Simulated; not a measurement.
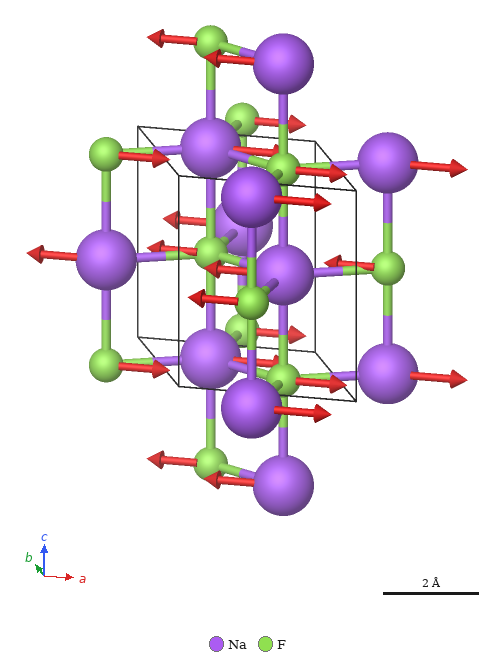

The lowest optical mode of crystalline NaF (a generated structure), space group P6₃/mmc (No. 194), at the zone centre. Displacements are drawn as red arrows; their common scale and sign are arbitrary. The picture is a ball-and-stick view of the cell of the calculation, seen slightly off an axis.

These are results of DFT PBE, scalar-relativistic, plane waves, PAW, not measurements. Settings: plane-wave cutoff 420 eV; k-point mesh 10 × 10 × 6; occupations fixed; no spin polarisation.

Frequencies are those without the non-analytic (LO–TO) term.

Is this crystal at a minimum with respect to the drawn distortion?

Yes: this softest mode has a real frequency, and so have all others here. That speaks for this wave vector alone: the rest of the zone isn't judged here. This is the E₂g mode (doubly degenerate; one member of the set is drawn) at 4.26 THz, the lowest optical level, Raman-active by symmetry. All motion is along a; atoms of one kind move against one another, with no net shift of any sublattice; it mainly bends the F–Na bonds; the kinetic energy is shared as Na 60 %, F 40 %.

Cost: the PBE phonon run behind this took 3.2 min of wall time on one thread of Intel Xeon 6975P-C (Granite Rapids), with a peak memory of 0.99 GiB. Launch command: `dft run input.yaml --threads 1 --pin off --max-ram 2048MiB --backend cpu --events-out ev --progress --plain --runs-dir out`. The host was shared, and the program was a development build.
